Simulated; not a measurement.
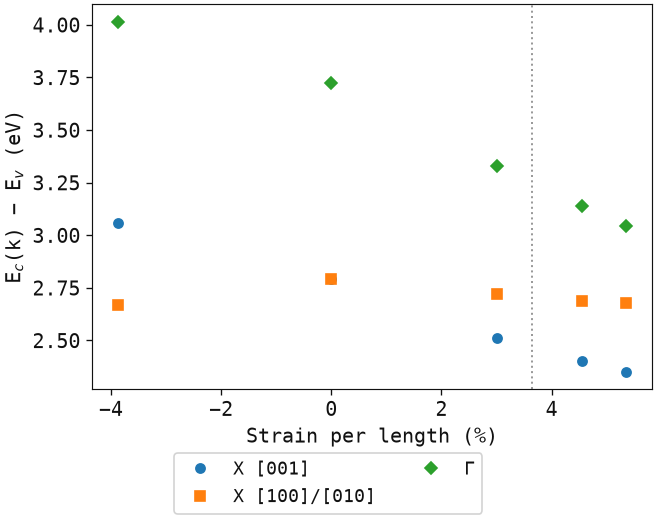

Lowest conduction level at each named k point, counted from the valence-band top at Γ. One run is left out (dotted line).

System: rocksalt MgS, space group Fm-3m (No. 225), 2 atoms in the primitive cell, relaxed with r2SCAN; unstrained, cubic a = 5.203 Å. The cell is strained biaxially in the xy plane; the length along z is relaxed again with r2SCAN. Points keep the names of the unstrained cell; those that the strain makes unlike carry their directions on the cubic axes x, y, z. Level of theory: PBE, built-in PAW set, no spin polarisation, no spin-orbit coupling, 8×8×8 k mesh, 420 eV cutoff, Fermi-Dirac smearing of 0.02 eV.

| strain | X [001] (eV) | X [100]/[010] (eV) | Γ (eV) |
| --- | --- | --- | --- |
| −3.88 % | 3.06 | 2.67 | 4.01 |
| 0 % | 2.79 | 2.79 | 3.72 |
| +3 % | 2.51 | 2.72 | 3.33 |
| +4.56 % | 2.40 | 2.69 | 3.14 |
| +5.36 % | 2.35 | 2.68 | 3.05 |

**Fill in the row for +3.65 %.**

Fits through the other points give 2.48 eV at X [001], 2.73 eV at X [100]/[010] and 3.27 eV at Γ (parabolas). The run itself gives 2.46, 2.71 and 3.25 eV, within 0.02 eV of the estimates.

**How does the strain split the X points of the conduction band?**

Unstrained, the X points are equivalent. At +5.36 % the lowest conduction level is 2.35 eV at X [001] and 2.68 eV at X [100]/[010] above the valence top, a splitting of 0.32 eV, or 60 meV for each 1 % of strain on average.

The strain splits the threefold valence top at Γ, and levels count from its highest part. LDA, GGA and most meta-GGA functionals understate gaps.

Time and hardware: 6 timed runs behind this (PBE single point; inputs of 2 atoms) took 0.56 to 3.9 s of wall time each (median 1.1 s), on 4 threads of Arm Neoverse V1 (where recorded). Launch command of the longest: `dft run input.yaml --threads 4 --pin off --max-ram 3686MiB --backend cpu --events-out ev --progress --plain --runs-dir out`. Some hosts were shared, so the times are rough. The program was a development build.
